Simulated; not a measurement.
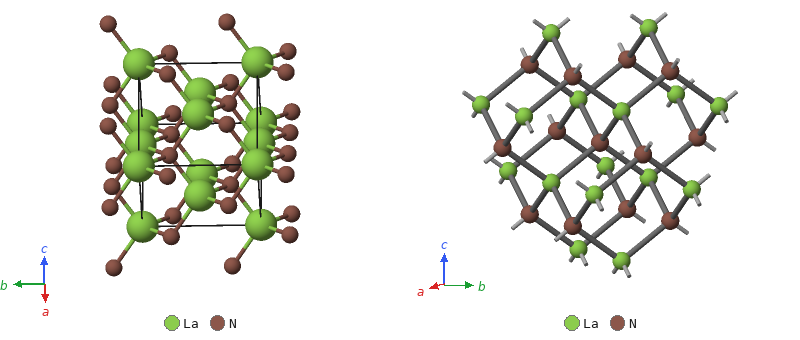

Left: the structure. Right: its underlying net. Nodes are coloured by element. Short stubs are edges that leave the cut-out.

System LaN (space group F-43m, No. 216); source of the atomic positions: coordinates from a relaxation with the program, DFT, PBE, PAW with the program's default frozen-core files, scalar-relativistic; the starting structure was generated, so it need not be a known form of this composition.

Bonds are taken as La–N below 2.7 Å. The graph is simplified in the usual way: terminal and isolated atoms are pruned, two-connected atoms become edges.

The result is a uninodal 4-connected, three-periodic net: La and N are 4-connected nodes. It is the dia net, known from diamond, zinc blende and cristobalite. It is a single net, without interpenetration.

```tsv
node	links	point symbol	coordination sequence
La and N	4	6^6	4 12 24 42 64 92
```

The run behind this (2 atoms in its input) took 20 s of wall time on one thread (processor not recorded). The program was a development build.
